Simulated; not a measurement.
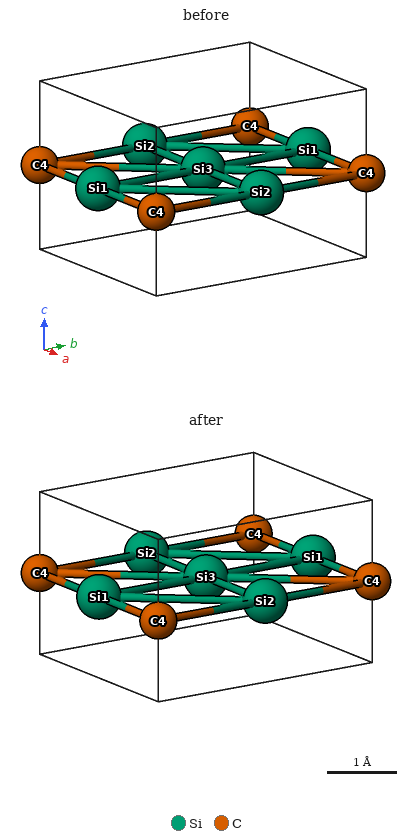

The structure of crystalline Si$_{3}$C (a generated structure, set up in P6/mmm) (coarse preliminary run) before (top) and after (bottom) a relaxation, at one scale.

A ball-and-stick model of the cell of the calculation, seen slightly off an axis.

Level of theory: DFT PBE, scalar-relativistic, plane waves, PAW.

Input file:
```yaml
crystal:
  lattice:
    - [4.8606734231, 0.0, 0.0]
    - [-2.4303367115, 4.2094666639, 0.0]
    - [0.0, 0.0, 2.500744761]
  atoms:
    - { symbol: Si, position: [0.5, 0.0, 0.5] }
    - { symbol: Si, position: [0.0, 0.5, 0.5] }
    - { symbol: Si, position: [0.5, 0.5, 0.5] }
    - { symbol: C, position: [0.0, 0.0, 0.5] }
basis:
  ecutwfc: 420
kpoints:
  mp_grid: { grid: [6, 6, 6] }
hamiltonian:
  xc: pbe
scf:
  occupations: { method: gaussian, width: 0.1 }
  lower_state_search: "off"
output:
  forces: true
  stress: true
  eigenvalues: true
relax:
  adjacent_minimum: "off"
  f_tol: 0.04
  max_steps: 70
  cell: { stress_tol: 0.4 }
```

Launched with:
```bash
dft run input.yaml --threads 1 --pin off --max-ram 2048MiB --backend cpu --events-out ev --progress --plain --runs-dir out
```

Question: Summarise the run.

Answer: The atoms keep their places relative to the cell (all moves are under 0.005 Å). The drawn cell changes at constant volume: a = b 4.861 → 4.948 Å (+1.8 %), c 2.501 → 2.413 Å (−3.5 %). Near-neighbour distances that change, for instance: Si1–Si1 2.501 → 2.413 Å, Si1–C4 2.430 → 2.474 Å, Si1–Si2 2.430 → 2.474 Å. The space group stays P6/mmm (No. 191). The energy falls by 24.1 meV per atom in 3 accepted moves (4 points after the start). All forces vanish by symmetry, so only the cell relaxes. Pressure: 0.68 GPa at the start and 0.00 GPa at the end. The SCF was repeated once at an unchanged geometry on a basis and grid sized afresh for the cell, which shifted the energy by 0.1 meV per atom at most. The run took 3.6 s on 1 thread of Intel(R) Xeon(R) 6975P-C (Granite Rapids), with other jobs on the host, peak memory 0.35 GiB.

Limits of the set-up: the k-point mesh may be coarse for a cell with partly filled bands.
